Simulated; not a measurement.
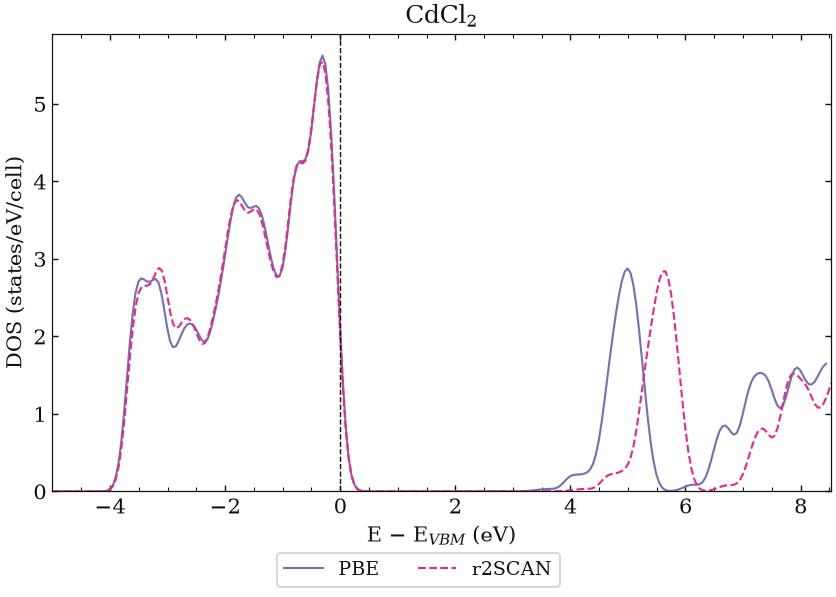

Total densities of states of CdCl₂, space group R-3m (No. 166), 3 atoms in the cell, CdCl2 (3R octahedral) bulk type, uniaxial (z) strain −4.5%, by two methods on the same cell. The curves are built from the levels of the k mesh with Gaussians 0.3 eV wide, which also blur the band edges. Each is counted from its own valence-band top.

**What changes from one method to the other?**

PBE gives a gap of 3.43 eV and r2SCAN gives a gap of 4.08 eV.

Settings. PBE: DFT, PBE, plane waves, PAW, no spin polarisation, 8×8×8 k mesh, 420 eV cutoff, Fermi-Dirac smearing of 0.02 eV. r2SCAN: DFT, r2SCAN, plane waves, PAW, no spin polarisation, 8×8×8 k mesh, 500 eV cutoff.

Wall-clock times with 3 atoms in the input: PBE single point, 5.5 s; r2SCAN single point, 10 s. They ran on 4 threads (processor not recorded). This isn't a like-for-like benchmark. The program was a development build.
